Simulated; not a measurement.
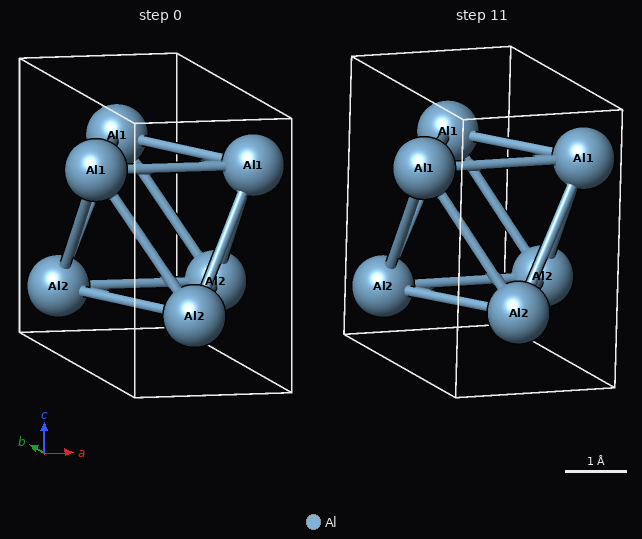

The structure of crystalline Al (a generated structure, set up in C2/c) before (left) and after (right) a relaxation, at one scale.

Style: ball-and-stick. Shown: the conventional cell (2 times the calculation's cell), slightly off an axis. Lengths and directions refer to the drawn axes.

The calculation used DFT PBE, scalar-relativistic, plane waves, PAW.

Input
```yaml
crystal:
  lattice:
    - [1.4088667967, -2.544644643, 0.0]
    - [1.4088667967, 2.544644643, 0.0]
    - [-0.2710813642, 0.0, 4.6663966741]
  atoms:
    - { symbol: Al, position: [0.663383413, 0.336616587, 0.75] }
    - { symbol: Al, position: [0.336616587, 0.663383413, 0.25] }
basis:
  ecutwfc: 420
kpoints:
  mp_grid: { grid: [22, 22, 12] }
hamiltonian:
  xc: pbe
scf:
  occupations: { method: gaussian, width: 0.1 }
output:
  forces: true
  stress: true
  eigenvalues: true
relax:
  adjacent_minimum: "off"
  f_tol: 0.01
  max_steps: 80
  cell: { stress_tol: 0.05 }
```

Command:
```bash
dft run input.yaml --threads 1 --pin off --max-ram 2560MiB --backend cpu --events-out ev --progress --plain --runs-dir out
```

### Describe what moved and what it gained.

After 8 accepted moves (11 points after the start) the energy has fallen by 10.9 meV per cell of the calculation. Largest force component: 0.0015 eV/Å at the start, under 0.0001 eV/Å at the end. The pressure goes from −0.18 to 0.00 GPa. The line search rejected the trial step at point 6 of the run, counted from 0. At 2 points the geometry stayed and the basis and grid were re-selected for the new cell (energy shift of 0.2 meV per cell of the calculation at most each time). The largest moves relative to the cell, 0.016 Å, are those of Al1 and Al2. Al1 goes along −b. The volume changes by −0.5 %, with a 2.818 → 2.851 Å (+1.2 %), b 5.089 → 4.938 Å (−3.0 %), c 4.674 → 4.729 Å (+1.2 %), β 93.3° → 90.0°. Among the contacts that change: Al1–Al2 2.800 → 2.881 Å, Al1–Al1 2.909 → 2.851 Å, Al1–Al2 (another image) 2.934 → 2.881 Å, Al1–Al1 (another image) 2.818 → 2.851 Å. The space group (tolerance 0.01 Å) goes from C2/c (No. 15) to P6_3/mmc (No. 194).

Time and hardware: the PBE cell relaxation behind this (2 atoms in its input) needed 4.8 min of wall time on one thread of Arm Neoverse V1, with a peak memory of 0.75 GiB. The host was shared with other jobs. The program was a development build.
